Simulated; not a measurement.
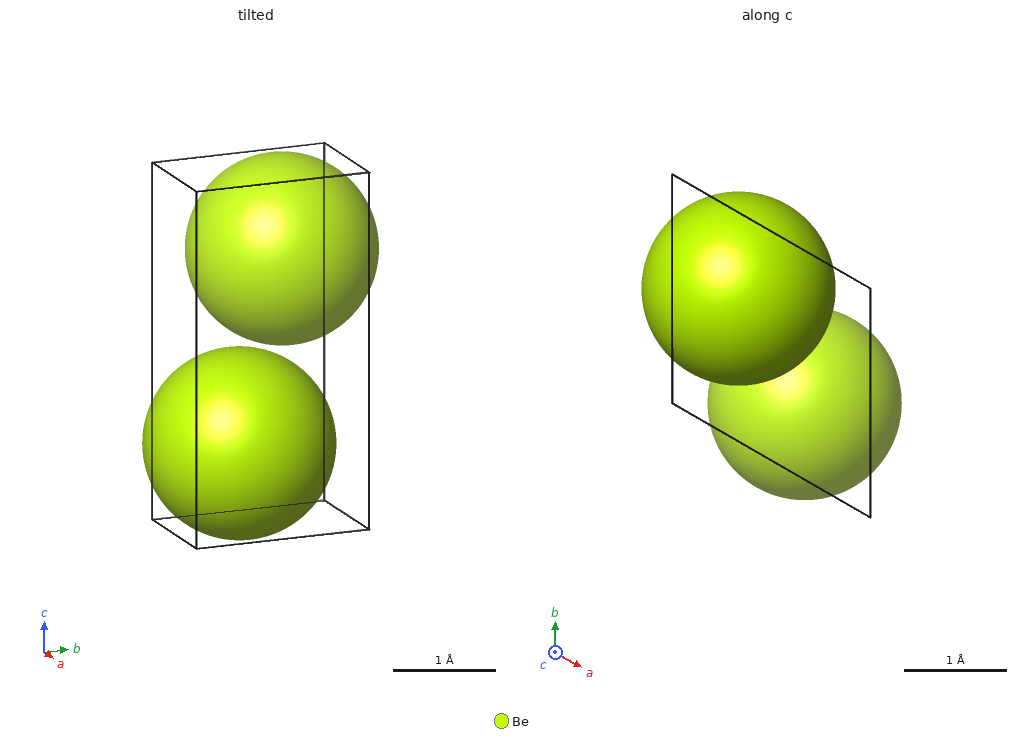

Space-filling representation of a periodic structure, projected slightly off an axis and along the c axis. The conventional unit cell is drawn as a box.

Be, hexagonal close-packed (Mg type), space group P6_3/mmc (No. 194), a = 2.264 Å, b = 2.264 Å, c = 3.561 Å, α = 90.00°, β = 90.00°, γ = 120.00°. It goes back to a structure based on an entry of the Crystallography Open Database. Earlier steps of the study, as a rule a relaxation of our own, may have changed the cell and positions, so they can lie some per cent off the listed ones. An electronic-structure calculation with the program was run on it.

This one geometry was computed with an electronic-structure code (DFT, plane waves, PAW) at three levels of theory: LDA, PBE and r2SCAN.

Which level gives the highest pressure at this volume, and what does that say about its equilibrium volume?

Answer. Highest: PBE (0.0 GPa) and r2SCAN (0.0 GPa), which points to the largest equilibrium volume. Lowest, with the smallest volume: LDA (-5.6 GPa). Levels within 0.5 GPa of each other can't be told apart.

How does the band gap change with the level of theory?

Answer. All levels give a metal.

Collect the results in a table.

Answer.
| level | cutoff (eV) | k-mesh of the run's cell | gap (eV) | pressure (GPa) |
| --- | --- | --- | --- | --- |
| LDA | 420 | 30×30×16 | metal | -5.6 |
| PBE | 420 | 30×30×16 | metal | 0.0 |
| r2SCAN | 500 | 30×30×16 | metal | 0.0 |

Gaps are taken on the k-mesh, the band path or extra points of each run.

Wall time of the runs with 2 atoms in the input: LDA single point, 93 s; PBE single point, 2.5 min; r2SCAN single point, 3.2 min. They ran on one thread of Intel Xeon at 2.5 GHz (Skylake/Cascade Lake). Launch command: `dft run input.yaml --threads 1 --pin off --max-ram 2560MiB --backend cpu --events-out ev --progress --plain --runs-dir out`. Each time covers all that its run computed. The hosts were shared, and the program was a development build.
